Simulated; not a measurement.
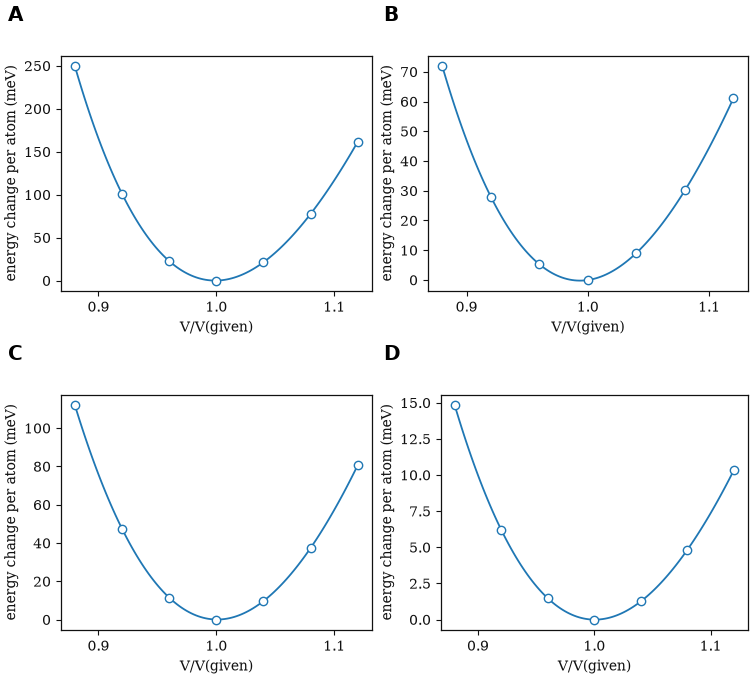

Each panel shows the energy change per atom against V/V(given) for one of these solids: Li, P6_3/mmc (No. 194), 21.0 Å³/atom; Ru, P6/mmm (No. 191), 13.8 Å³/atom; Ti, Pm-3m (No. 221), 18.2 Å³/atom; Zr, Fm-3m (No. 225), 23.3 Å³/atom.

Method: plane-wave DFT, scalar-relativistic PAW made under PBE with cores redone for the functional, no dispersion; the given relaxed cell is scaled uniformly, energy at zero smearing counts from the unscaled cell, pressure at the given Fermi-Dirac smearing is positive in compression. Level: r2SCAN, no spin polarisation.

Match the panels to the solids.

A is Ru (energy change per atom from 0 meV to 249 meV, V0 13.82 Å³/atom, B0 319 GPa); B is Ti (energy change per atom from 0.00 meV to 71.83 meV, V0 18.1 Å³/atom, B0 80.9 GPa); C is Zr (energy change per atom from 0 meV to 112 meV, V0 23.36 Å³/atom, B0 90 GPa); D is Li (energy change per atom from 0.00 meV to 14.82 meV, V0 21.01 Å³/atom, B0 13 GPa).

Run times: 28 timed runs behind this (r2SCAN equation of state) needed 3 to 30 s of wall time each (median 6.5 s), on one thread of Intel Xeon Platinum 8259CL (Skylake/Cascade Lake). The hosts were shared, and the program was a development build.
